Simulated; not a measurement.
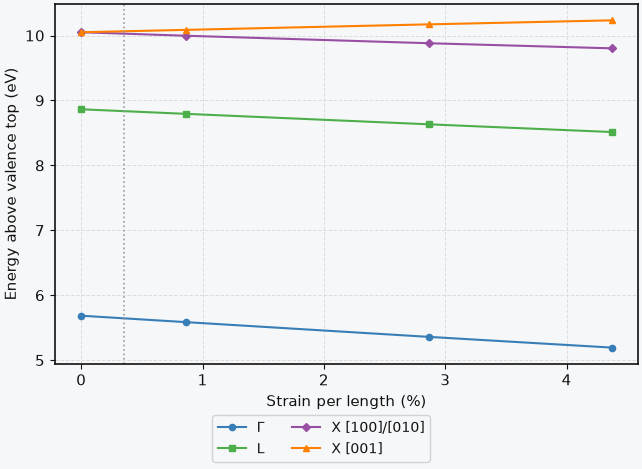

Lowest conduction level at each named k point, counted from the valence-band top at Γ. One run is left out (dotted line).

System: rocksalt MgO, space group Fm-3m (No. 225), 2 atoms in the primitive cell, relaxed with r2SCAN; unstrained, cubic a = 4.204 Å. The cell is strained along z with the other two lengths held; symmetry fixes the atoms. Points keep the names of the unstrained cell; those that the strain makes unlike carry their directions on the cubic axes x, y, z. Level of theory: r2SCAN, built-in PAW set, no spin polarisation, no spin-orbit coupling, 10×10×10 k mesh, 500 eV cutoff, fixed occupations.

| strain | Γ (eV) | L (eV) | X [100]/[010] (eV) | X [001] (eV) |
| --- | --- | --- | --- | --- |
| 0 % | 5.68 | 8.86 | 10.05 | 10.05 |
| +0.86 % | 5.59 | 8.79 | 10.00 | 10.09 |
| +2.87 % | 5.36 | 8.63 | 9.88 | 10.17 |
| +4.37 % | 5.19 | 8.51 | 9.80 | 10.23 |

Q: Estimate the values at +0.35 %.

A: Fits through the other points give 5.64 eV at Γ, 8.83 eV at L, 10.03 eV at X [100]/[010] and 10.07 eV at X [001] (straight lines). The run itself gives 5.64, 8.84, 10.03 and 10.07 eV, within 0.01 eV of the estimates.

Q: How does the strain split the X points of the conduction band?

A: Unstrained, the X points are equivalent. At +4.37 % the lowest conduction level is 9.80 eV at X [100]/[010] and 10.23 eV at X [001] above the valence top, a splitting of 0.43 eV, or 99 meV for each 1 % of strain on average.

The strain splits the threefold valence top at Γ, and levels count from its highest part. The PAW data sets were made with another functional. LDA, GGA and most meta-GGA functionals understate gaps.

Timing: 5 timed runs behind this (r2SCAN single point; inputs of 2 atoms) took 0.58 to 2.1 s of wall time each (median 1.3 s), on 4 threads of Intel Xeon Platinum 8488C (Sapphire Rapids), where recorded. Some hosts were shared, and the program was a development build.
